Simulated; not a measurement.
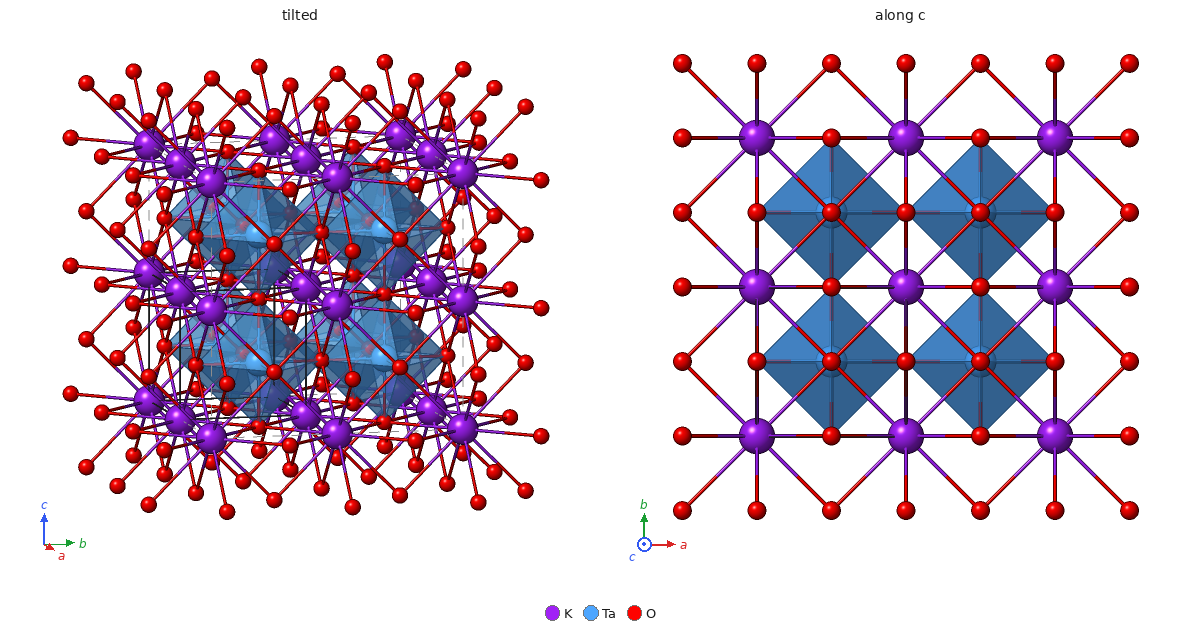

The image is a polyhedral drawing of a crystal, viewed slightly off an axis and along the c axis. Shown are 2×2×2 repeats of the simulation cell, one of them outlined in solid lines. Some atoms of the next cells are drawn as well.

Input deck:
```yaml
crystal:
  lattice:
    - [3.9901311161, 0.0, 0.0]
    - [0.0, 3.9901311161, 0.0]
    - [0.0, 0.0, 3.9901311161]
  atoms:
    - { symbol: K, position: [0.0, 0.0, 0.0] }
    - { symbol: Ta, position: [0.5, 0.5, 0.5] }
    - { symbol: O, position: [0.5, 0.5, 0.0] }
    - { symbol: O, position: [0.5, 0.0, 0.5] }
    - { symbol: O, position: [0.0, 0.5, 0.5] }
kpoints:
  mp_grid: { grid: [6, 6, 6] }
  band_path:
    path:
      - [[0.0, 0.0, 0.0], [-8.43733747743e-52, 0.5, -1.608911159689e-35], [0.5, 0.5, -1.608911159689e-35], [0.0, 0.0, 0.0], [0.5, 0.5, 0.5], [-8.43733747743e-52, 0.5, -1.608911159689e-35]]
      - [[0.5, 0.5, 0.5], [0.5, 0.5, -1.608911159689e-35]]
    npoints: 10
hamiltonian:
  xc: pbe
scf:
  occupations: { method: fermi_dirac, width: 0.02 }
  n_extra_bands: 5
output:
  forces: true
  stress: true
  eigenvalues: true
  write_density: true
  write_potential: true
  elf: true
  volumetric_format: npy
```
Run as:
```sh
dft run input.yaml --threads 2 --pin off --max-ram 20275MiB --backend cpu --events-out ev --progress --plain --runs-dir out
```

All computed values are from DFT, PBE, plane waves, PAW. Settings: plane waves to 420 eV, k-point mesh 6×6×6, Fermi-Dirac smearing of 0.02 eV, no spin polarisation.

What is the electronic character?

Answer. A semiconductor at this level, with a gap of 2.22 eV, indirect; the smallest direct gap is 2.83 eV.

Would the cell expand or shrink if it could?

Answer. The computed pressure is 5.1 GPa (compressed: it would expand).

Source of the structure: a structure type filled with these elements by a generator (whether the compound takes this form wasn't checked). Earlier steps of the study may have refined or changed the cell and positions. The program was used for an electronic-structure calculation on it.

At this level of theory the cell isn't at rest (compressed, at 5 GPa), so its distances can differ from those at equilibrium, the more so the softer the solid.

Time and hardware: the PBE band structure behind this (5 atoms in its input) took 1.7 s on 2 threads of AMD EPYC 7R13 (Zen 3), with a peak memory of 0.56 GiB. The host was shared, so the time is rough. The program was a development build.
